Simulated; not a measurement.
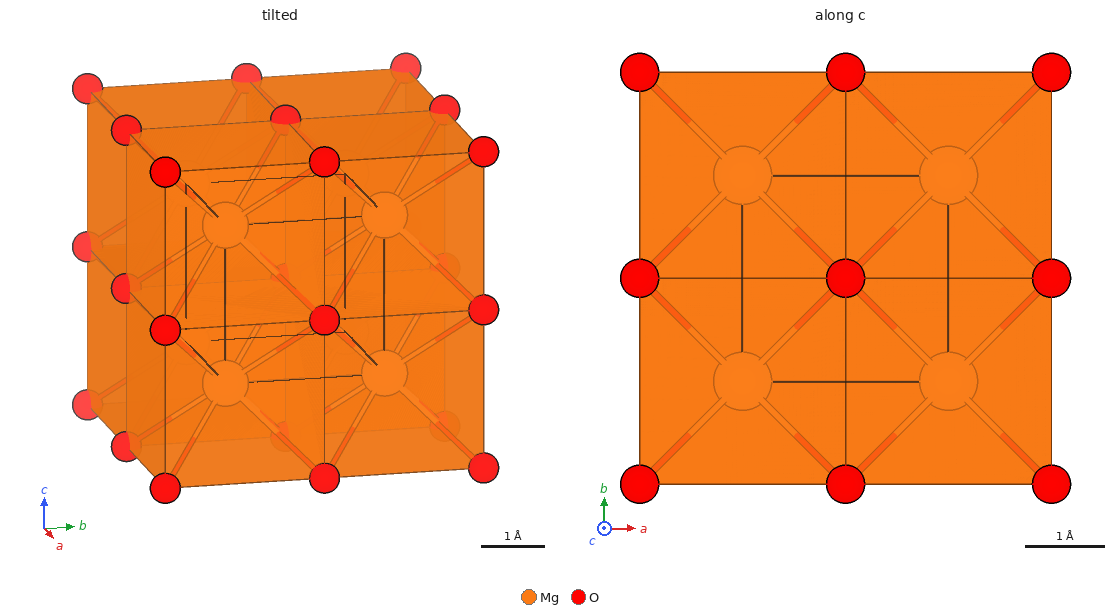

A polyhedral rendering, viewed slightly off an axis and along the c axis. Thin lines show the conventional unit cell, with boundary atoms drawn in all their periodic places. A few atoms beyond the faces are included.

MgO, space group Pm-3m (No. 221), a = 2.62 Å, b = 2.62 Å, c = 2.62 Å, α = 90.00°, β = 90.00°, γ = 90.00°.

Run with an electronic-structure code, G0W0 on LDA, plane waves, PAW and these settings: wavefunction cutoff 420 eV, k-points on a 6×6×6 grid, no spin polarisation.

> Is the electronic structure metallic or gapped?

A semiconductor with a GW gap of 4.51 eV on the k-mesh; by the Kohn–Sham levels that the GW step starts from, with a gap of 2.57 eV, indirect; the smallest direct gap is 3.60 eV.

The cell started as a structure type filled with these elements by a generator (whether the compound takes this form wasn't checked). Earlier steps of the study may have refined or changed the cell and positions. A calculation with the program used it as input.

The run behind this (2 atoms in its input) took 9.2 s of wall time on 2 threads (processor not recorded). Launch command: `dft run input.yaml --threads 2 --pin off --max-ram 3686MiB --backend cpu --events-out ev --progress --plain --runs-dir out`. The program was a development build.
